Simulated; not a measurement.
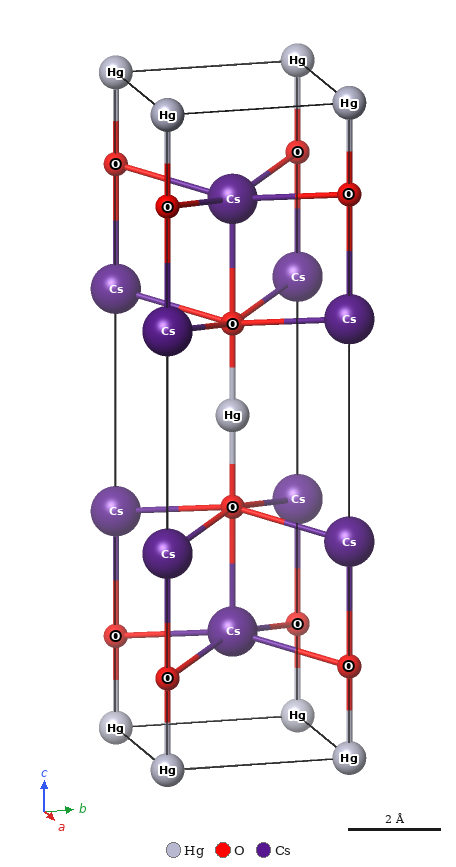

This ball-and-stick model is shown slightly off an axis. The wireframe shows the conventional unit cell. Cell: a = 4.14 Å, b = 4.14 Å, c = 14.75 Å, α = 90.00°, β = 90.00°, γ = 90.00°.

What is drawn is a generated cell, made by putting these elements into a known structure type (the compound may or may not exist in this form); it hasn't been relaxed. An electronic-structure calculation with the program was run on it.

**What can be read from this drawing?**

It has the composition Cs2HgO2. Space group I4/mmm (No. 139), lattice body-centred tetragonal. The cell comprises 2 formula units: 4 Cs, 2 Hg, 4 O. Each Hg has two O in a linear arrangement at about 2.1 Å. The neighbours of O are five Cs and one Hg in a distorted octahedral arrangement (about 2.8 to 3.0 Å to Cs, 2.1 Å to Hg). Each Cs has five O in a distorted square pyramidal arrangement at about 2.8 to 3.0 Å. With all bonds counted the structure is a three-dimensional framework. Leaving out the bonds to Cs, what remains is separate HgO2 groups.

The numbers come from DFT, PAW plane waves, r2SCAN, using a kinetic-energy cutoff of 500 eV, k-points about 0.23 Å⁻¹ apart, Gaussian smearing of 0.09 eV, no spin polarisation.

**Metal or not?**

A semiconductor at this level, with a gap of 2.10 eV on the k-mesh.

**How charged are the atoms, by the Bader scheme?**

Cs +0.82 e; Hg +0.62 e; O -1.13 e.

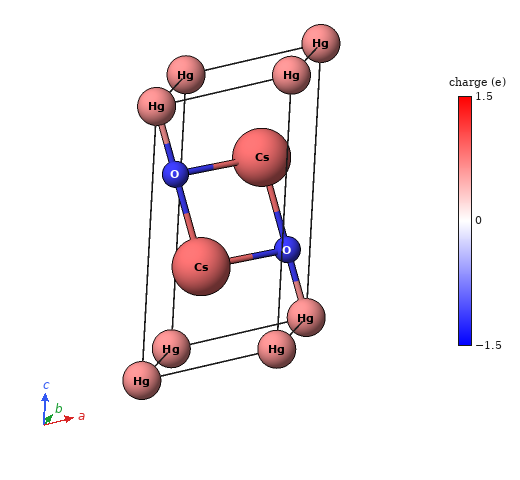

The atoms coloured by those charges. The run's cell of 5 atoms is drawn, so axes and origin can differ from the first picture.

**Is this the optimised geometry for these settings?**

No. The largest force is 1.91 eV/Å, on O. The pressure is 1.6 GPa. The stress isn't hydrostatic: its largest component is 4.7 GPa in size.

The run behind this (5 atoms in its input) took 39 s (wall time) on one thread (processor not recorded). The program was a development build.
